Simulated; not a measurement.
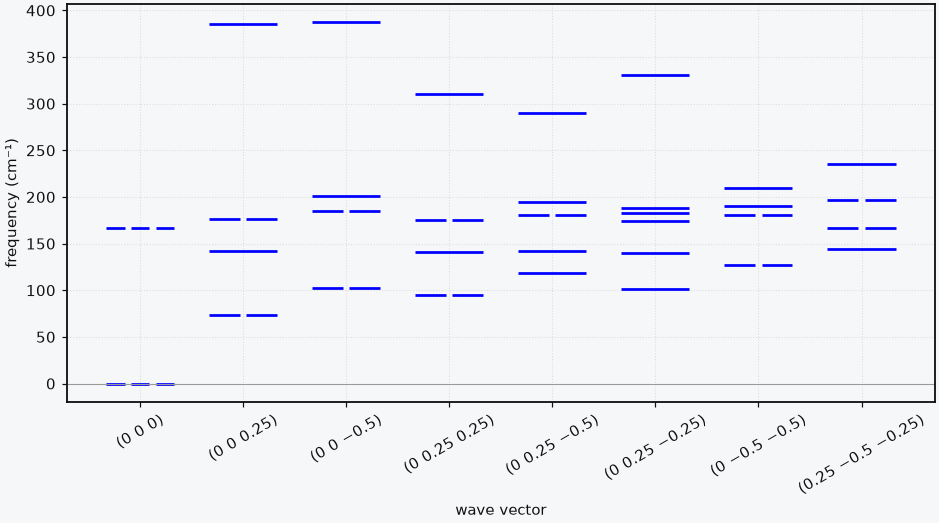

Plotted: phonon frequencies at several wave vectors (in fractions of the reciprocal vectors of the given cell). Imaginary frequencies are drawn as negative.

Computed with an electronic-structure code: harmonic phonon frequencies at the irreducible points of a q mesh with atoms at rest in the given cell, q in fractions of the reciprocal cell vectors, no long-range term at q = 0, imaginary frequencies are negative, the first points where there are many; plane waves with PAW datasets. Level: PBE, no spin polarisation.

Question: For which of these solids was it computed?
A. LiF, Fm-3m (No. 225), 8.4 Å³/atom
B. LiCl, Fm-3m (No. 225), 17.1 Å³/atom
C. Si, P6_122 (No. 178), 22.2 Å³/atom

Answer: B, LiCl: modes from 0.0 to 387.4 cm⁻¹. The others give: LiF, modes from 0.0 to 603.2 cm⁻¹; Si, modes from 0.0 to 494.5 cm⁻¹.

For Si, limits of the calculation: response not fully shown to be converged on the k mesh.

Time and hardware: 3 timed runs behind this (PBE phonon) needed 2.2 to 4.6 min of wall time each, on one thread of Arm Neoverse V1 or Arm Neoverse V2. The hosts were shared, and the program was a development build.
